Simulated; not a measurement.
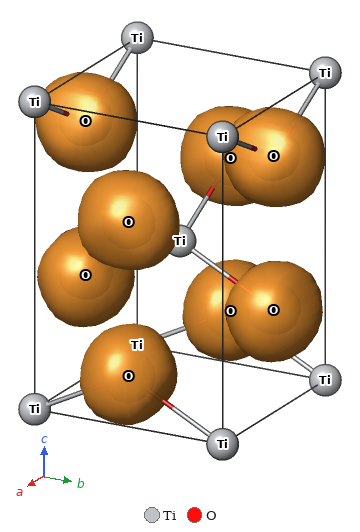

Figure. TiO2. Isosurface of the ELF at 0.75 (orange), seen at an oblique angle. Only the valence region is drawn (cores and ρ < 0.01 e/Å³ removed). Sticks mark near contacts.

Space group P4₂/nmc; a generated structure, not necessarily the stable one; computed without spin polarisation.

Theory: DFT PBEsol, scalar-relativistic, plane waves, PAW.

In a PAW calculation such maps are meaningful between the atoms, not at the nuclei.

> What do the ELF domains correspond to?

The surface consists of four regions wrapped around O (the valence shell of each), counted in one cell of 6 atoms. Regions shared between cells count once.

Values along some short contacts:
Ti–O (1.89 Å): the ELF peaks at about 0.85 in the valence shell of O, 0.6 Å from its nucleus, and is about 0.25 at the midpoint (no shared electron pair shows on this line).

> Does the calculation give a band gap?

It is gapped, with a Kohn–Sham gap of 2.5 eV on the k-point mesh (the band edges may lie off the mesh, which would make the gap smaller).

Time and hardware: the run behind this (6 atoms in its input) needed 6.6 s of wall time on 2 threads of Arm Neoverse N1, with a peak memory of 0.37 GiB. The host was shared, so the time is rough. The program was a development build.
